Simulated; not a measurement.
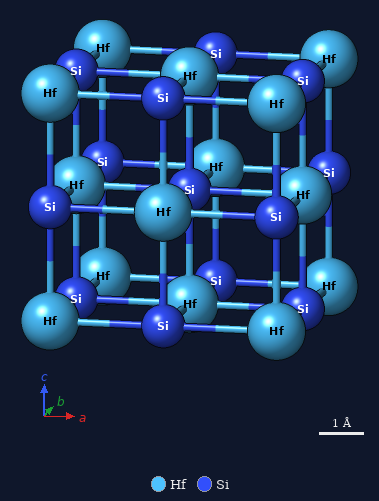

Normal modes of crystalline HfSi (a generated structure) at a fixed volume, space group Fm-3m (No. 225), at the zone centre. A ball-and-stick model of the conventional cell (4 times the calculation's cell), seen slightly off an axis. Lengths and directions refer to the drawn axes.

All numbers below come from an electronic-structure code, DFT PBEsol, scalar-relativistic, plane waves, PAW. Set-up: plane-wave cutoff 420 eV; k-point mesh 10 × 10 × 10; occupations fermi dirac; smearing width 0.15 eV; no spin polarisation.

The frequencies depend somewhat on the k-mesh and the smearing.

Q: List the optical modes.

A: The calculation's cell holds 2 atoms, so there are 3 optical modes, in 1 level. The optical modes span T₁u. No level is unstable.

```json
{"level": "1", "symmetry": "T₁u", "frequency (cm⁻¹)": "349", "activity": "infrared-active"}
```

In this calculation the crystal has no gap, so free carriers would screen its infrared response.

The displacement patterns (one member of each degenerate set):

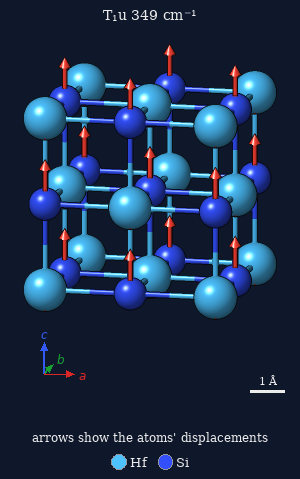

The PBEsol phonon run behind this took 10 s on 4 threads of Intel Xeon Platinum 8259CL (Skylake/Cascade Lake), with a peak memory of 0.62 GiB. Launch command: `dft run input.yaml --threads 4 --pin off --max-ram 12288MiB --backend cpu --events-out ev --progress --plain --runs-dir out`. The host was shared, so the time is rough. The program was a development build.
